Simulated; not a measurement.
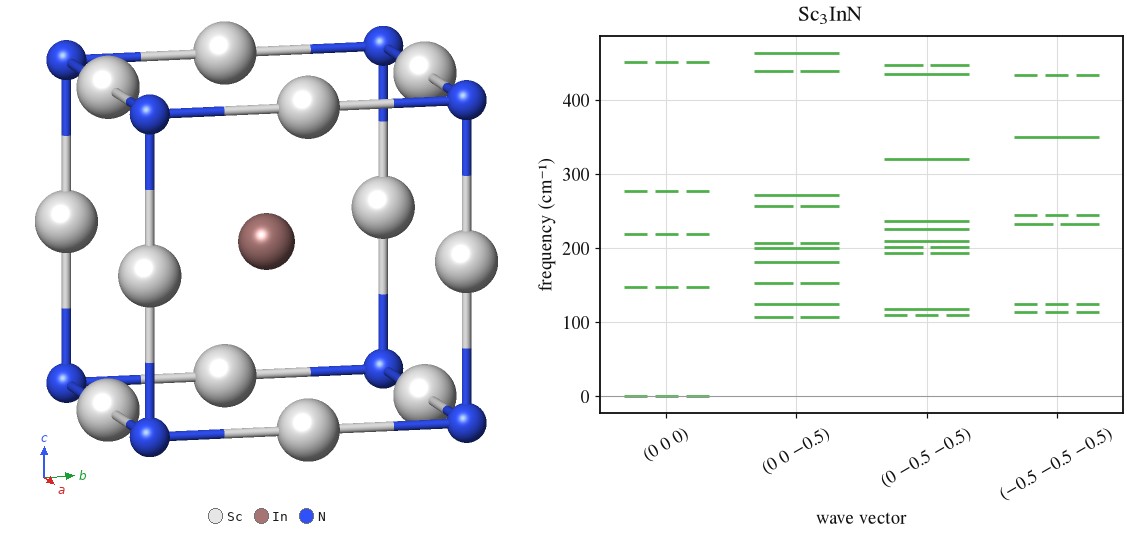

The picture above shows the phonon frequencies at several wave vectors (in fractions of the reciprocal vectors of the given cell) for Sc₃InN, space group Pm-3m (No. 221) (cell built by us, not taken from a database). Imaginary frequencies are drawn as negative. The cell is drawn beside the plot.

Starting cell:
```xyz
5
Lattice="4.4724 0.0000 0.0000 0.0000 4.4724 0.0000 0.0000 0.0000 4.4724" Properties=species:S:1:pos:R:3 pbc="T T T"
Sc    2.2362    0.0000    0.0000
Sc    0.0000    2.2362    0.0000
Sc    0.0000    0.0000    2.2362
In    2.2362    2.2362    2.2362
N     0.0000    0.0000    0.0000
```

Computed with an electronic-structure code: harmonic phonon frequencies at the irreducible points of a q mesh with atoms at rest in the given cell, q in fractions of the reciprocal cell vectors, no long-range term at q = 0, imaginary frequencies are negative, the first points where there are many; plane waves with PAW datasets. Level: PBE, no spin polarisation.

```json
{"setting": "wave cutoff", "value": "420 eV"}
{"setting": "k mesh", "value": "8×8×8"}
{"setting": "occupations", "value": "Fermi–Dirac"}
{"setting": "smearing width", "value": "0.15 eV"}
{"setting": "pressure", "value": "0 GPa"}
{"setting": "phonon method", "value": "linear response"}
{"setting": "q mesh", "value": "2×2×2"}
```

Question: Is the structure dynamically stable by these modes?

Answer: No frequency is imaginary, so the structure is stable to these displacements at the wave vectors computed.

Question: What is the highest frequency?

Answer: The highest mode among the wave vectors computed lies at 463.6 cm⁻¹, at (0 0 −0.5).

Note: metal sensitive to the k mesh; no spin polarisation, a magnetic state may lie lower.

The PBE phonon run behind this took 4.4 min of wall time on one thread of AMD EPYC 9R45 (Zen 5), with a peak memory of 1.3 GiB. Command: `dft run input.yaml --threads 1 --pin off --max-ram 2560MiB --backend cpu --events-out ev --progress --plain --runs-dir out`. The host was shared with other jobs. The program was a development build.
